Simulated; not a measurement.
Single-point calculation, with input and output: ZnO

The run: single-point calculation of ZnO (F-43m, 2 atoms in the cell). Method and program: DFT, r2SCAN, plane waves, PAW.

The structure was built on a prototype by a generator. The geometry comes from this level: r2SCAN.

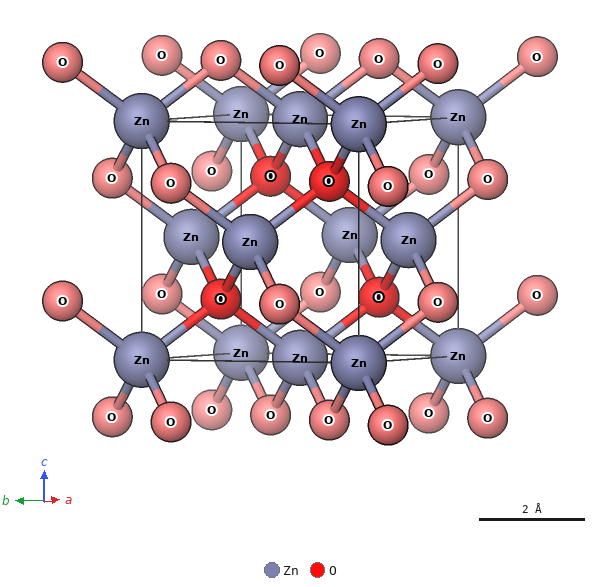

The structure as given in the input (ball-and-stick view of the cell 4 times as large as that of the calculation, set on its symmetry axes, seen at an oblique angle; neighbours outside the cell are drawn fainter).

### Input
```yaml
crystal:
  lattice:
    - [0.0, 2.2763938208, 2.2763938208]
    - [2.2763938208, 0.0, 2.2763938208]
    - [2.2763938208, 2.2763938208, 0.0]
  atoms:
    - { symbol: Zn, position: [0.0, 0.0, 0.0] }
    - { symbol: O, position: [0.25, 0.25, 0.25] }
kpoints:
  mp_grid: { grid: [6, 6, 6] }
hamiltonian:
  xc: r2scan
scf:
  occupations: { method: fixed }
  n_extra_bands: 4
  max_iter: 99
output:
  forces: true
  stress: true
  eigenvalues: true
total_charge: 100
```

Command:
```bash
dft run input.yaml --threads 4 --pin off --max-ram 3686MiB --backend cpu --events-out ev --progress --plain --runs-dir out
```

### The program's output
```
Error: inconsistent input (total_charge): 100 leaves -82.000 electrons of the 18 valence electrons — a charged cell must keep at least one electron
```

### What the run reported

| quantity | value |
| --- | --- |
| outcome | refused by the program |
| space group (tolerance 0.01 Å) | F-43m (216) |
| hardware | 4 CPU threads, shared host |

Some settings of this run were drawn to be unusual or wrong. The program refused the input: “inconsistent input (total_charge): 100 leaves -82.000 electrons of the 18 valence electrons — a charged cell must keep at least one electron”

The run behind this (2 atoms in its input) lasted 0.15 s of wall time on 4 threads (processor not recorded). The program was a development build.
